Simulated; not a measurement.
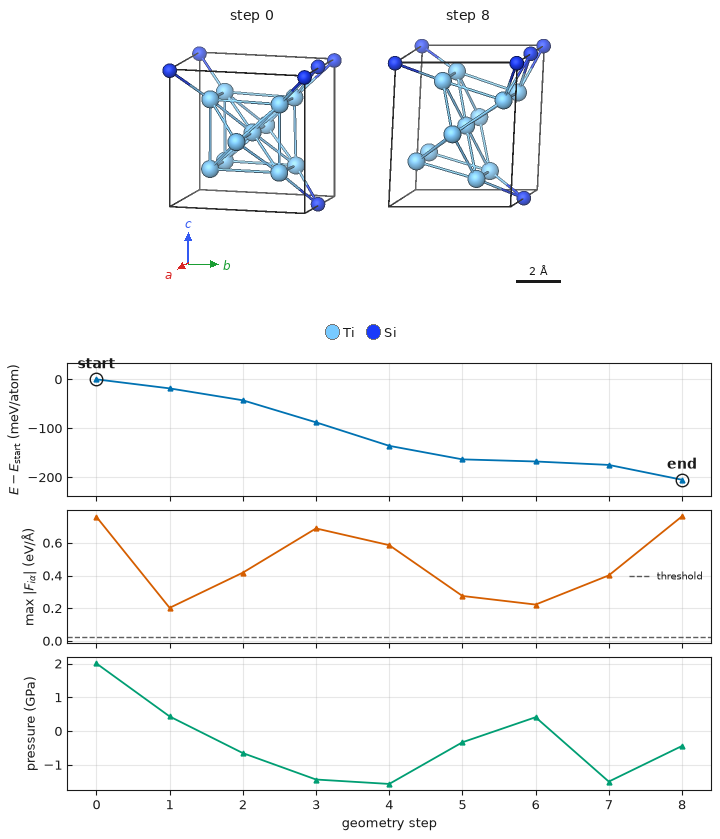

First and last geometry of a relaxation of solid Ti₅Si (a generated structure, set up in P1) (coarse preliminary run), with the history of the run. Style: ball-and-stick. Shown: the cell of the calculation, slightly off an axis.

Level of theory: DFT PBE, scalar-relativistic, plane waves, PAW.

Input
```yaml
crystal:
  lattice:
    - [-0.1471411925, -0.0044682402, 5.5332721264]
    - [6.3517425065, -0.0654771033, -0.1668503078]
    - [-0.0654771033, 6.416524778, -0.0050667474]
  atoms:
    - { symbol: Ti, position: [0.2467095693, 0.7570693459, 0.738558083] }
    - { symbol: Ti, position: [0.7466254363, 0.7582957791, 0.7495570493] }
    - { symbol: Ti, position: [0.2524017286, 0.243308872, 0.2526805371] }
    - { symbol: Ti, position: [0.7570670794, 0.245111516, 0.2561132027] }
    - { symbol: Ti, position: [0.2504337168, 0.2420530926, 0.7541170895] }
    - { symbol: Ti, position: [0.7420651212, 0.2432396816, 0.7604517717] }
    - { symbol: Ti, position: [0.2486785065, 0.7691158647, 0.2444575533] }
    - { symbol: Ti, position: [0.7549018134, 0.7572744374, 0.2538435942] }
    - { symbol: Ti, position: [-0.0050289636, 0.4926651671, 0.4933616967] }
    - { symbol: Ti, position: [0.4991557473, 0.5031429424, 0.5030174055] }
    - { symbol: Si, position: [0.0057464828, 6.4997e-06, -0.0105182236] }
    - { symbol: Si, position: [0.501243762, -0.0112831987, 0.0043602406] }
basis:
  ecutwfc: 420
kpoints:
  mp_grid: { grid: [4, 4, 4] }
hamiltonian:
  xc: pbe
scf:
  occupations: { method: gaussian, width: 0.2 }
  lower_state_search: "off"
output:
  forces: true
  stress: true
  eigenvalues: true
relax:
  adjacent_minimum: "off"
  f_tol: 0.025
  max_steps: 60
  cell: { stress_tol: 0.25 }
```

Run as
```bash
dft run input.yaml --threads 1 --pin off --max-ram 2560MiB --backend cpu --events-out ev --progress --plain --runs-dir out
```

### What do the curves and the structures tell?

The run was cut off at its time limit before the relaxation converged, so the last structure is only a point on the way. The energy falls by 205 meV per atom in 8 geometry steps. Largest force component: 0.76 eV/Å at the start, 0.76 eV/Å at the end. Pressure: 2.00 GPa at the start and −0.44 GPa at the end. The largest move relative to the cell is that of Ti5, 0.92 Å along [0 1 1]. Largest moves by element: Ti 0.92 Å, Si 0.10 Å. The drawn cell changes as follows: a 5.535 → 5.537 Å (0.0 %), b 6.354 → 5.765 Å (−9.3 %), c 6.417 → 6.756 Å (+5.3 %), α 91.2° → 85.4°, γ 93.0° → 90.3°; the volume changes by −4.6 %. Near-neighbour distances that change, for instance: Ti5–Ti7 4.548 → 2.853 Å, Ti6–Ti8 4.500 → 2.936 Å, Ti1–Ti3 4.433 → 3.157 Å, Ti2–Ti4 4.470 → 3.241 Å. New near contacts form: Ti1–Ti3 (4.43 → 3.16 Å), Ti5–Ti7 (4.55 → 2.85 Å), Ti6–Ti8 (4.50 → 2.94 Å). The space group stays P1 (No. 1). The run took 3.5 min on 1 thread of AMD EPYC 9R45 96-Core Processor (Zen 5), on a shared host, peak memory 0.77 GiB.
